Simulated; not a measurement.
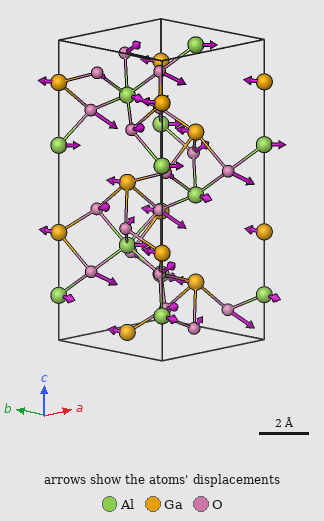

One vibrational mode of crystalline AlGaO$_{3}$ (a generated structure) at the zone centre. The purple arrows are the displacements of the atoms (eigenvector over the root of the mass), of arbitrary overall length and sign. A ball-and-stick model of the conventional cell (3 times the calculation's cell), seen from a free direction. Lengths and directions refer to the drawn axes.

These are results of DFT PBE, scalar-relativistic, plane waves, PAW, not measurements.

The input:
```yaml
crystal:
  lattice:
    - [2.4667463317, 1.4241766586, 4.4453936236]
    - [-2.4667463317, 1.4241766586, 4.4453936236]
    - [0.0, -2.8483533173, 4.4453936236]
  atoms:
    - { symbol: Al, position: [0.3505242963, 0.3505242963, 0.3505242963] }
    - { symbol: Al, position: [0.8505242963, 0.8505242963, 0.8505242963] }
    - { symbol: Ga, position: [0.1411532952, 0.1411532952, 0.1411532952] }
    - { symbol: Ga, position: [0.6411532952, 0.6411532952, 0.6411532952] }
    - { symbol: O, position: [0.2334483341, 0.5664912896, 0.958382785] }
    - { symbol: O, position: [0.5664912896, 0.958382785, 0.2334483341] }
    - { symbol: O, position: [0.958382785, 0.2334483341, 0.5664912896] }
    - { symbol: O, position: [0.7334483341, 0.458382785, 0.0664912896] }
    - { symbol: O, position: [0.458382785, 0.0664912896, 0.7334483341] }
    - { symbol: O, position: [0.0664912896, 0.7334483341, 0.458382785] }
basis:
  ecutwfc: 420
kpoints:
  mp_grid: { grid: [6, 6, 6] }
hamiltonian:
  xc: pbe
scf:
  occupations: { method: fixed }
output:
  eigenvalues: true
phonons:
  method: dfpt
  dielectric: true
  rigid_motions: translations
  eigenvectors: true
```

Command:
```bash
dft run input.yaml --threads 1 --pin off --max-ram 2560MiB --backend cpu --events-out ev --progress --plain --runs-dir out
```

Frequencies are those without the non-analytic (LO–TO) term.

> Describe the mode and give its frequency.

This is the E mode (doubly degenerate; one member of the set is drawn) at 8.74 THz, optical level 4 of 18, counted from below, infrared- and Raman-active by symmetry. The kinetic energy is shared as O 47 %, Ga 38 %, Al 15 %. Its infrared intensity is 17 (D/Å)²/amu for the set.

Run time: the PBE phonon run behind this took 11 min of wall time on one thread of Intel Xeon Platinum 8259CL (Skylake/Cascade Lake), with a peak memory of 1.9 GiB. The host was shared, and the program was a development build.
